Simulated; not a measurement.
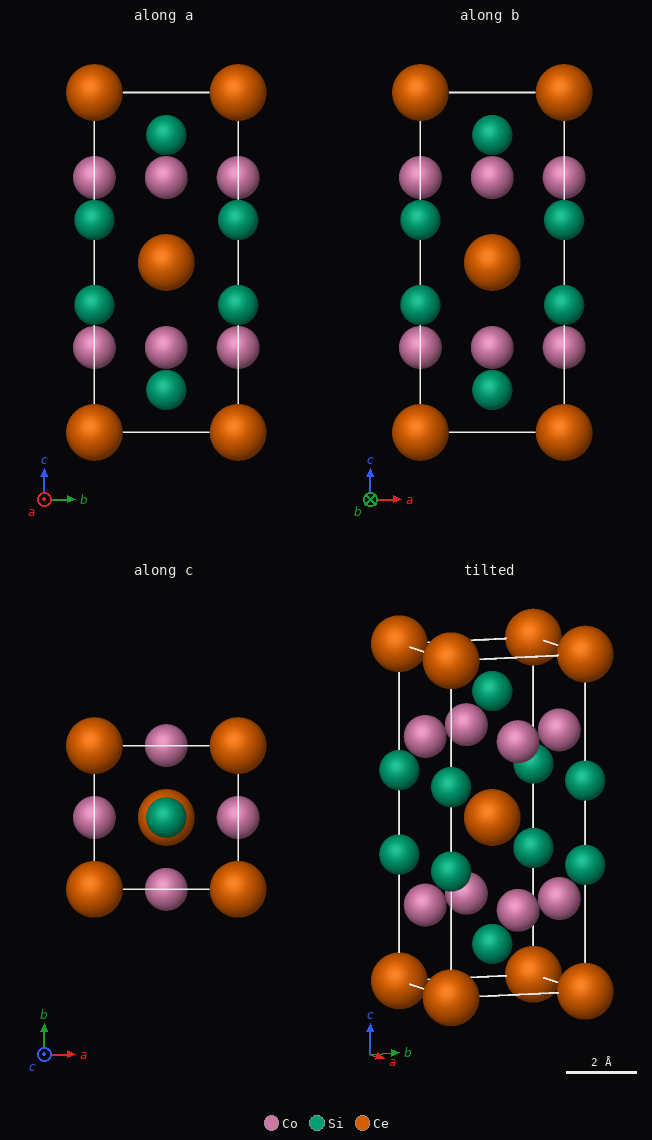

Spheres-only representation of a periodic structure, projected along the a axis, along the b axis, along the c axis and slightly off an axis. Lines trace the edges of the conventional unit cell.

Lattice parameters: a = 4.1395 Å, b = 4.1395 Å, c = 9.7897 Å, α = 90.000°, β = 90.000°, γ = 90.000°.

> Give the structure in the form of a CIF in P1 with every atom of the cell.

```cif
data_structure
_symmetry_space_group_name_H-M 'P 1'
_symmetry_Int_Tables_number 1
_cell_length_a 4.1395
_cell_length_b 4.1395
_cell_length_c 9.7897
_cell_angle_alpha 90.000
_cell_angle_beta 90.000
_cell_angle_gamma 90.000
_cell_volume 167.75
loop_
_atom_site_label
_atom_site_type_symbol
_atom_site_fract_x
_atom_site_fract_y
_atom_site_fract_z
_atom_site_occupancy
Co1 Co 0.5000 0.0000 0.7500 1
Co2 Co 0.0000 0.5000 0.7500 1
Si1 Si 0.5000 0.5000 0.8750 1
Si2 Si 0.0000 0.0000 0.6250 1
Ce1 Ce 0.0000 0.0000 0.0000 1
Co3 Co 0.0000 0.5000 0.2500 1
Co4 Co 0.5000 0.0000 0.2500 1
Si3 Si 0.0000 0.0000 0.3750 1
Si4 Si 0.5000 0.5000 0.1250 1
Ce2 Ce 0.5000 0.5000 0.5000 1
```

Origin: a generated cell, made by putting these elements into a known structure type (the compound may or may not exist in this form); unrelaxed. The program was used for an electronic-structure calculation on it.

At this level of theory the cell isn't at rest (stretched, at -13 GPa and force components up to 0.9 eV/Å), so its distances can differ from those at equilibrium, the more so the softer the solid.

Timing: the run behind this (5 atoms in its input) took 54 s of wall time on one thread (processor not recorded). The program was a development build.
